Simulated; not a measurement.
The input:

```
crystal:
  lattice:
    - [-3.88721063, 3.79244973, 3.77187733]
    - [3.85376745, -3.79372811, 3.73971354]
    - [3.79265403, 3.69917151, -3.77315672]
  atoms:
    - { symbol: B, position: [0.000694, 0.493469, 0.500969] }
    - { symbol: B, position: [0.498344, 0.999969, 0.495543] }
    - { symbol: B, position: [0.509462, 0.500561, 0.996302] }
    - { symbol: "N", position: [0.009196, 0.326714, 0.330248] }
    - { symbol: "N", position: [0.323739, 0.997459, 0.325506] }
    - { symbol: "N", position: [0.009093, 0.680837, 0.680556] }
    - { symbol: "N", position: [0.679983, 0.004931, 0.686099] }
    - { symbol: "N", position: [0.325157, 0.318117, 0.994945] }
    - { symbol: "N", position: [0.673834, 0.675761, 0.992416] }
    - { symbol: Na, position: [0.001841, 0.999072, 0.001567] }
    - { symbol: Sr, position: [0.499111, 0.497691, 0.49974] }
    - { symbol: Sr, position: [0.508504, 0.997776, 0.000902] }
    - { symbol: Sr, position: [0.99815, 0.002753, 0.489796] }
    - { symbol: Sr, position: [0.005298, 0.50391, 0.996349] }
kpoints:
  mp_grid: { grid: [4, 4, 4], shift: [0.0, 0.5, 0.5] }
magnetization:
  spin_polarized: false
scf:
  occupations: { method: gaussian, width: 0.0476 }
  lower_state_search: "off"
  max_iter: 200
hamiltonian:
  pseudopotentials: { kind: paw }
  xc: r2scan
basis:
  ecutwfc: 500
  fft_grid_basis: typed
output:
  forces: true
  stress: true
  eigenvalues: true
  populations: true
  elf: true
  write_potential: true
  volumetric_format: npy
  dos:
    e_range: [-12, 8]
    de: 0.05
    projected: { site_lists: { B: [B], "N": ["N"], Na: [Na], Sr: [Sr] } }
checkpoint:
  read: saved_state
```

What will the density of states look like?

There is a gap; over the k points computed it is 2.70 eV. By projected weight, the top eV of the valence band is N almost alone; the bottom eV of the conduction band is Sr (65 %) and N (30 %). The upper group of valence states starts about 1.6 eV under the valence-band top, with a gap beneath it; it holds about 12 electrons a cell.

The structure was built from a prototype or by substitution, so it need not be a known phase. The atoms aren't at rest in this cell (largest force 4.3 eV/Å), so the relaxed material can differ.

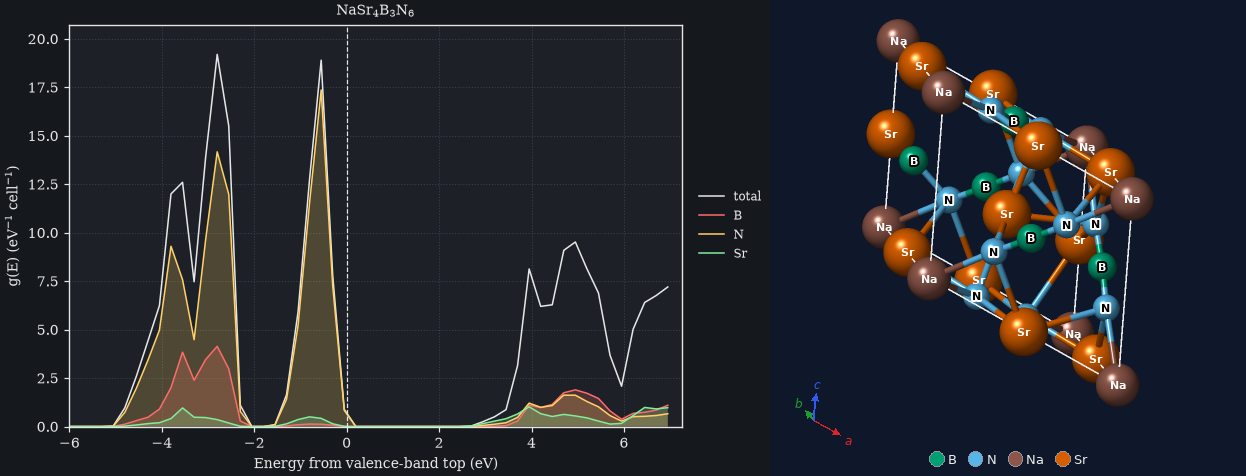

Density of states, beside the structure. Energies are counted from the top of the valence band. The partial curves are projected on Löwdin-orthogonalised atomic shells; they sum to less than the total at higher energies, where shells without a projector contribute.

Cost: the run behind this (14 atoms in its input) took 66 s (wall time) on one thread (processor not recorded). The program was a development build.
